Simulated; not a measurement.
Given this structure, the input geometry of an electronic-structure calculation (not necessarily at equilibrium); the starting structure was generated, so it need not be a known form of this composition, written in its standard cell:

Space group P6/mmm (No. 191). a = 4.568 Å, b = 4.568 Å, c = 2.824 Å, α = 90.00°, β = 90.00°, γ = 120.00°
```tsv
atom	site	symmetry	x	y	z
Ti	1a	6/mmm	0.0000	0.0000	0.0000
Ti	2d	-6m2	0.3333	0.6667	0.5000
```

Q: What does the kinematic electron diffraction pattern along [210] look like at 200 kV (B = 0.3 Å²)?

A: The spots form a rectangular net whose two shortest vectors correspond to d = 2.82 Å and 2.28 Å, 90.0° apart. They are 0 0 1 and 1 -2 0. The pattern has symmetry 2mm. No reflection of this zone is absent.

Strongest reflections with d > 0.80 Å, one of each family (|F|² from tabulated Gaussian fits of the electron scattering factors, times a small damping for the curvature of the Ewald sphere):

```tsv
hkl	d (Å)	I (strongest = 100)
1 -2 0	2.284	100
0 0 2	1.412	34
1 -2 2	1.201	22
2 -4 0	1.142	19
0 0 1	2.824	17
2 -4 2	0.888	8
```

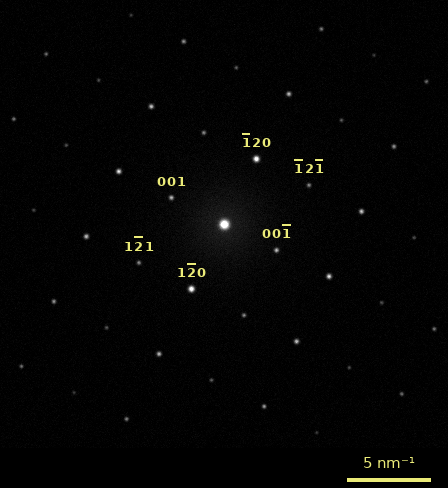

Calculated pattern, seen from the source side with [210] pointing towards the source.

Time and hardware: a run of the calculation behind this (3 atoms in its input) took 34 s of wall time on 2 threads of Arm Neoverse V2, with a peak memory of 0.66 GiB. Launch command: `dft run input.yaml --threads 2 --pin off --max-ram 6144MiB --backend cpu --events-out ev --progress --plain --runs-dir out`. The host was shared, and the program was a development build.
